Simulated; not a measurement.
**Run report: Sb2Ru, single-point calculation (part 2 of 2)**

Sb2Ru (Pnnm, 6 atoms in the cell); DFT, PBE, paw_fr, spin-orbit coupling; cutoff 800 eV, 3×3×6 k-mesh, Fermi–Dirac smearing. The structure is a generated one, with these elements put on the sites of a known structure type; it need not be a known phase.

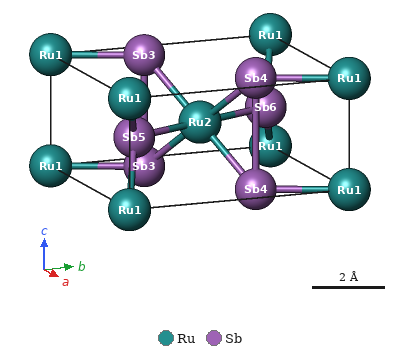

Fig. 1: The structure (ball-and-stick view of the cell of the calculation, seen slightly off an axis; atoms are numbered from 1 in the order of the input).

Output, continued:
```
  k-point 2: bands = ["-56.7969", "-56.7969", "-56.7968", "-56.7968", "-29.2078", "-29.2078", "-29.2071", "-29.2071", "-25.9257", "-25.9257", "-25.9253", "-25.9253", "-25.7381", "-25.7381", "-25.7366", "-25.7366", "-14.1861", "-14.1861", "-14.1856", "-14.1856", "-14.1605", "-14.1605", "-14.1575", "-14.1575", "-14.0930", "-14.0930", "-14.0885", "-14.0885", "-14.0796", "-14.0796", "-14.0771", "-14.0771", "-12.9788", "-12.9788", "-12.9761", "-12.9761", "-12.9465", "-12.9465", "-12.9416", "-12.9416", "-12.8833", "-12.8833", "-12.8800", "-12.8800", "-12.8763", "-12.8763", "-12.8737", "-12.8737", "-12.8371", "-12.8371", "-12.8278", "-12.8278", "-12.8038", "-12.8038", "-12.8006", "-12.8006", "4.1979", "4.1979", "5.8943", "5.8943", "7.0351", "7.0351", "7.2734", "7.2734", "10.4679", "10.4679", "10.9297", "10.9297", "11.0398", "11.0398", "11.6179", "11.6179", "11.7074", "11.7074", "11.8213", "11.8213", "12.6527", "12.6527", "12.9221", "12.9221", "13.2815", "13.2815", "13.6406", "13.6406", "13.8277", "13.8277", "14.2333", "14.2333", "14.2642", "14.2642", "14.4833", "14.4833", "15.4206", "15.4206", "15.9589", "15.9589", "17.1983", "17.1983", "17.5056", "17.5056", "17.6003", "17.6003", "19.4987", "19.4987", "19.9099", "19.9099", "20.2116", "20.2116", "20.5560", "20.5560", "22.1094", "22.1094"]
  k-point 15: bands = ["-56.7951", "-56.7951", "-56.7951", "-56.7951", "-29.2143", "-29.2143", "-29.2137", "-29.2137", "-25.9402", "-25.9402", "-25.9398", "-25.9398", "-25.7384", "-25.7384", "-25.7376", "-25.7376", "-14.1836", "-14.1836", "-14.1801", "-14.1801", "-14.1525", "-14.1525", "-14.1516", "-14.1516", "-14.0938", "-14.0938", "-14.0884", "-14.0884", "-14.0793", "-14.0793", "-14.0770", "-14.0770", "-12.9746", "-12.9746", "-12.9725", "-12.9725", "-12.9442", "-12.9442", "-12.9429", "-12.9429", "-12.8825", "-12.8825", "-12.8796", "-12.8796", "-12.8653", "-12.8653", "-12.8621", "-12.8621", "-12.8273", "-12.8273", "-12.8242", "-12.8242", "-12.8032", "-12.8032", "-12.8026", "-12.8026", "5.8457", "5.8457", "5.8796", "5.8796", "7.6687", "7.6687", "7.8483", "7.8483", "9.5762", "9.5762", "9.7888", "9.7888", "10.5857", "10.5857", "10.7432", "10.7432", "11.6457", "11.6457", "11.9792", "11.9792", "12.5207", "12.5207", "13.0590", "13.0590", "13.1745", "13.1745", "13.5022", "13.5022", "13.6746", "13.6746", "13.7384", "13.7384", "14.8494", "14.8494", "14.9504", "14.9504", "15.9987", "15.9987", "16.1582", "16.1582", "17.4839", "17.4839", "17.8587", "17.8587", "18.3492", "18.3492", "18.8181", "18.8181", "19.9279", "19.9279", "20.2235", "20.2235", "20.3894", "20.3894", "21.6735", "21.6735"]
```

File rho_z.tsv:
```
# z_ang	rho[e/angstrom^3]	m_x[e/angstrom^3]	m_y[e/angstrom^3]	m_z[e/angstrom^3]	m_norm[e/angstrom^3]
# format = dft-planar-average/11
# lattice	5.832640000	0.000000000	0.000000000
# lattice	0.000000000	6.585871000	0.000000000
# lattice	0.000000000	0.000000000	3.171138000
# sites	6
# site	44	0.000000000	0.000000000	0.000000000
# site	44	2.916320000	3.292935500	1.585569000
# site	51	1.028294432	2.386719650	0.000000000
# site	51	4.804345568	4.199151350	0.000000000
# site	51	3.944614432	0.906215850	1.585569000
# site	51	1.888025568	5.679655150	1.585569000
0.000000	1.195819e0	0.000000e0	0.000000e0	0.000000e0	0.000000e0
0.105705	1.148635e0	0.000000e0	0.000000e0	0.000000e0	0.000000e0
0.211409	1.021452e0	0.000000e0	0.000000e0	0.000000e0	0.000000e0
0.317114	8.506793e-1	0.000000e0	0.000000e0	0.000000e0	0.000000e0
0.422818	6.783507e-1	0.000000e0	0.000000e0	0.000000e0	0.000000e0
0.528523	5.363179e-1	0.000000e0	0.000000e0	0.000000e0	0.000000e0
0.634228	4.396385e-1	0.000000e0	0.000000e0	0.000000e0	0.000000e0
0.739932	3.914389e-1	0.000000e0	0.000000e0	0.000000e0	0.000000e0
0.845637	3.914389e-1	0.000000e0	0.000000e0	0.000000e0	0.000000e0
0.951341	4.396385e-1	0.000000e0	0.000000e0	0.000000e0	0.000000e0
1.057046	5.363179e-1	0.000000e0	0.000000e0	0.000000e0	0.000000e0
1.162751	6.783507e-1	0.000000e0	0.000000e0	0.000000e0	0.000000e0
1.268455	8.506793e-1	0.000000e0	0.000000e0	0.000000e0	0.000000e0
1.374160	1.021452e0	0.000000e0	0.000000e0	0.000000e0	0.000000e0
1.479864	1.148635e0	0.000000e0	0.000000e0	0.000000e0	0.000000e0
1.585569	1.195819e0	0.000000e0	0.000000e0	0.000000e0	0.000000e0
1.691274	1.148635e0	0.000000e0	0.000000e0	0.000000e0	0.000000e0
1.796978	1.021452e0	0.000000e0	0.000000e0	0.000000e0	0.000000e0
1.902683	8.506793e-1	0.000000e0	0.000000e0	0.000000e0	0.000000e0
2.008387	6.783507e-1	0.000000e0	0.000000e0	0.000000e0	0.000000e0
2.114092	5.363179e-1	0.000000e0	0.000000e0	0.000000e0	0.000000e0
2.219797	4.396385e-1	0.000000e0	0.000000e0	0.000000e0	0.000000e0
2.325501	3.914389e-1	0.000000e0	0.000000e0	0.000000e0	0.000000e0
2.431206	3.914389e-1	0.000000e0	0.000000e0	0.000000e0	0.000000e0
2.536910	4.396385e-1	0.000000e0	0.000000e0	0.000000e0	0.000000e0
2.642615	5.363179e-1	0.000000e0	0.000000e0	0.000000e0	0.000000e0
2.748320	6.783507e-1	0.000000e0	0.000000e0	0.000000e0	0.000000e0
2.854024	8.506793e-1	0.000000e0	0.000000e0	0.000000e0	0.000000e0
2.959729	1.021452e0	0.000000e0	0.000000e0	0.000000e0	0.000000e0
3.065433	1.148635e0	0.000000e0	0.000000e0	0.000000e0	0.000000e0
```

File v_z.tsv:
```
# z_ang	v_es[eV]	v_tot[eV]	b_x[eV]	b_y[eV]	b_z[eV]
# format = dft-planar-average/11
# xc	pbe
# density_cutoff_ev	3200.0590225281885
# datasets	Ru=:simpson_from_first_knot:soft	Sb=:simpson_from_first_knot:soft
# lattice	5.832640000	0.000000000	0.000000000
# lattice	0.000000000	6.585871000	0.000000000
# lattice	0.000000000	0.000000000	3.171138000
# sites	6
# site	44	0.000000000	0.000000000	0.000000000
# site	44	2.916320000	3.292935500	1.585569000
# site	51	1.028294432	2.386719650	0.000000000
# site	51	4.804345568	4.199151350	0.000000000
# site	51	3.944614432	0.906215850	1.585569000
# site	51	1.888025568	5.679655150	1.585569000
0.000000	6.716157e0	-5.227449e0	0.000000e0	0.000000e0	0.000000e0
0.105705	6.829867e0	-5.075049e0	0.000000e0	0.000000e0	0.000000e0
0.211409	7.154912e0	-4.650983e0	0.000000e0	0.000000e0	0.000000e0
0.317114	7.646955e0	-4.018909e0	0.000000e0	0.000000e0	0.000000e0
0.422818	8.232193e0	-3.261298e0	0.000000e0	0.000000e0	0.000000e0
0.528523	8.807675e0	-2.503043e0	0.000000e0	0.000000e0	0.000000e0
0.634228	9.272399e0	-1.885263e0	0.000000e0	0.000000e0	0.000000e0
0.739932	9.533398e0	-1.534336e0	0.000000e0	0.000000e0	0.000000e0
0.845637	9.533398e0	-1.534336e0	0.000000e0	0.000000e0	0.000000e0
0.951341	9.272399e0	-1.885263e0	0.000000e0	0.000000e0	0.000000e0
1.057046	8.807675e0	-2.503043e0	0.000000e0	0.000000e0	0.000000e0
1.162751	8.232193e0	-3.261298e0	0.000000e0	0.000000e0	0.000000e0
1.268455	7.646955e0	-4.018909e0	0.000000e0	0.000000e0	0.000000e0
1.374160	7.154912e0	-4.650983e0	0.000000e0	0.000000e0	0.000000e0
1.479864	6.829867e0	-5.075049e0	0.000000e0	0.000000e0	0.000000e0
1.585569	6.716157e0	-5.227449e0	0.000000e0	0.000000e0	0.000000e0
1.691274	6.829867e0	-5.075049e0	0.000000e0	0.000000e0	0.000000e0
1.796978	7.154912e0	-4.650983e0	0.000000e0	0.000000e0	0.000000e0
1.902683	7.646955e0	-4.018909e0	0.000000e0	0.000000e0	0.000000e0
2.008387	8.232193e0	-3.261298e0	0.000000e0	0.000000e0	0.000000e0
2.114092	8.807675e0	-2.503043e0	0.000000e0	0.000000e0	0.000000e0
2.219797	9.272399e0	-1.885263e0	0.000000e0	0.000000e0	0.000000e0
2.325501	9.533398e0	-1.534336e0	0.000000e0	0.000000e0	0.000000e0
2.431206	9.533398e0	-1.534336e0	0.000000e0	0.000000e0	0.000000e0
2.536910	9.272399e0	-1.885263e0	0.000000e0	0.000000e0	0.000000e0
2.642615	8.807675e0	-2.503043e0	0.000000e0	0.000000e0	0.000000e0
2.748320	8.232193e0	-3.261298e0	0.000000e0	0.000000e0	0.000000e0
2.854024	7.646955e0	-4.018909e0	0.000000e0	0.000000e0	0.000000e0
2.959729	7.154912e0	-4.650983e0	0.000000e0	0.000000e0	0.000000e0
3.065433	6.829867e0	-5.075049e0	0.000000e0	0.000000e0	0.000000e0
```

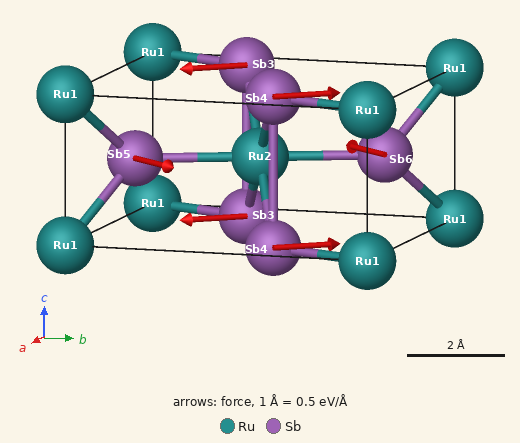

Fig. 2: Forces on the atoms as red arrows (ball-and-stick view of the cell of the calculation, seen slightly off an axis; atoms are numbered from 1 in the order of the input). The largest act on all 4 Sb atoms (0.75 eV/Å). The geometry is not a stationary point of this energy.

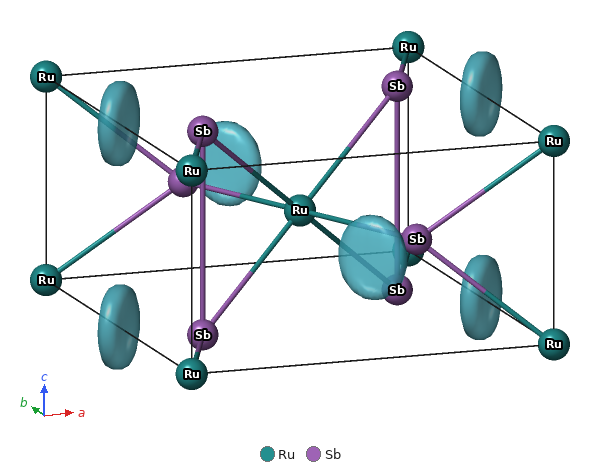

Fig. 3: Isosurface of the ELF at 0.6 (cyan), seen slightly off an axis. Only the valence region is drawn (cores and ρ < 0.01 e/Å³ removed). Sticks mark near contacts. The outline is the cell set on symmetry axes. Values along the shortest contacts: Sb–Ru (2.60 Å): the ELF is about 0.45 at the midpoint. The fields are those of the smooth PAW valence density.

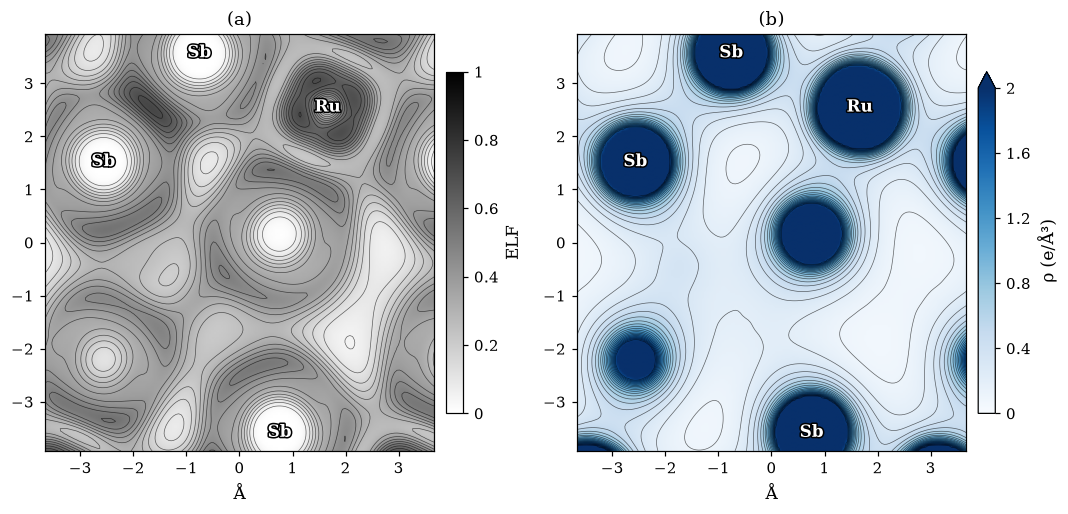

Fig. 4: (a) electron localisation function; (b) valence pseudo-density on the (111) plane of the conventional cell. The section cuts through Ru and Sb sites. Sb–Ru (2.63 Å): ρ at the midpoint is about 0.45 e/Å³; the ELF is about 0.40 at the midpoint. Away from the nuclei the density in this plane falls to 0.06 e/Å³ at its lowest. The strong features right at Ru lie inside the PAW spheres (semicore, d or f shells) and say nothing about bonding.

The run was set up as follows.

Input:
```yaml
crystal:
  lattice:
    - [5.83264, 0.0, 0.0]
    - [0.0, 6.585871, 0.0]
    - [0.0, 0.0, 3.171138]
  atoms:
    - { symbol: Ru, position: [0.0, 0.0, 0.0] }
    - { symbol: Ru, position: [0.5, 0.5, 0.5] }
    - { symbol: Sb, position: [0.1763, 0.3624, 0.0] }
    - { symbol: Sb, position: [0.8237, 0.6376, 0.0] }
    - { symbol: Sb, position: [0.6763, 0.1376, 0.5] }
    - { symbol: Sb, position: [0.3237, 0.8624, 0.5] }
  symmetry: { tolerance: 0.0003 }
kpoints:
  mp_grid: { grid: [3, 3, 6], shift: [0, 0, 0] }
magnetization:
  noncollinear: true
  spin_orbit: true
scf:
  occupations: { method: fermi_dirac }
  mixing: { algorithm: broyden, beta: 0.1, ndim: 2 }
hamiltonian:
  pseudopotentials: { kind: paw_fr }
  xc: pbe
basis:
  ecutwfc: "58.8 Ry"
output:
  forces: true
  stress: true
  eigenvalues: true
  write_density: true
  write_potential: true
  elf: true
  volumetric_format: npy
```

Launch command:
```bash
dft run input.yaml --threads 1 --pin off --max-ram 2560MiB --backend cpu --events-out ev --progress --plain --runs-dir out
```

Summary:

- outcome: converged
- space group (tolerance 0.01 Å): Pnnm (58)
- electrons treated: 92
- free energy: −37709.1100 eV
- Fermi energy: 15.349 eV
- net moment of the cell: 0.00 μB
- integrated absolute moment: 0.00 μB
- pressure: 10.65 GPa
- largest force (length of the vector): 0.751 eV/Å
- hardware: 1 thread of Intel Xeon (Sapphire Rapids), 12 GiB of memory available, shared host
- wall time: 2 min
- peak memory: 1.4 GiB

Notes:

The cell is under a pressure of 10.6 GPa at this level, so it is not at its equilibrium volume.
